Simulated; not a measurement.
Input of the run:

```
crystal:
  lattice:
    - [2.50862742, 2.50862742, 0.0]
    - [-2.50862742, 2.50862742, 0.0]
    - [0.0, 0.0, 5.01725484]
  atoms:
    - { symbol: Fe, position: [0.0, 0.0, 0.0], spin: 4.0 }
    - { symbol: Fe, position: [0.5, 0.5, 0.5], spin: -4.0 }
    - { symbol: P, position: [0.0, 0.0, 0.5] }
    - { symbol: P, position: [0.5, 0.5, 0.0] }
  symmetry: { detect: false, time_reversal: true }
kpoints:
  mp_grid: { grid: [7, 7, 5], shift: [0, 0, 0] }
magnetization:
  spin_polarized: true
scf:
  occupations: { method: gaussian, width: 0.0344 }
  lower_state_search: "off"
  max_iter: 200
hamiltonian:
  pseudopotentials: { kind: paw }
  xc: pbe
  hubbard:
    sites: [{ species: Fe, l: d, u_eff: 5.87 }]
    projectors: all-electron-ortho-atomic
basis:
  ecutwfc: 420
  fft_grid_basis: typed
output:
  forces: true
  stress: true
  eigenvalues: true
  bader: true
  populations: true
  elf: true
  write_potential: true
  volumetric_format: npy
  dos:
    e_range: [-12, 8]
    de: 0.05
    projected: { site_lists: { Fe: [Fe], P: [P] } }
checkpoint:
  read: saved_state
```

Predict the main features of the density of states.

It is a metal. The density of states at the Fermi level is about 1.7 per eV and cell (mean within 0.25 eV), or 0.42 per atom. By projected weight, the states within 0.3 eV of the Fermi level are P 3p (80 %) and Fe 3d (20 %). The tallest peak in the window is at −6.9 eV; by projected weight it is Fe 3d almost alone.

This magnetic state lies 23 meV an atom above the lowest one found. The structure was built from a prototype or by substitution, so it need not be a known phase.

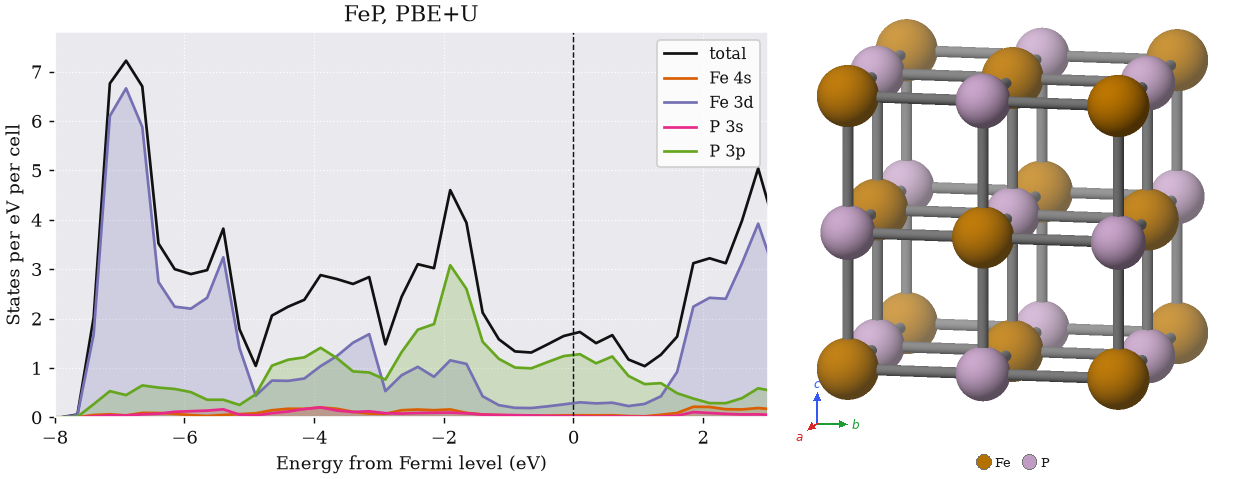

Density of states, beside the structure. Energies are counted from the Fermi level. The partial curves are projected on Löwdin-orthogonalised atomic shells.

Figure made from data computed with an electronic-structure code.

Timing: the run behind this (4 atoms in its input) needed 73 s of wall time on one thread (processor not recorded). The program was a development build.
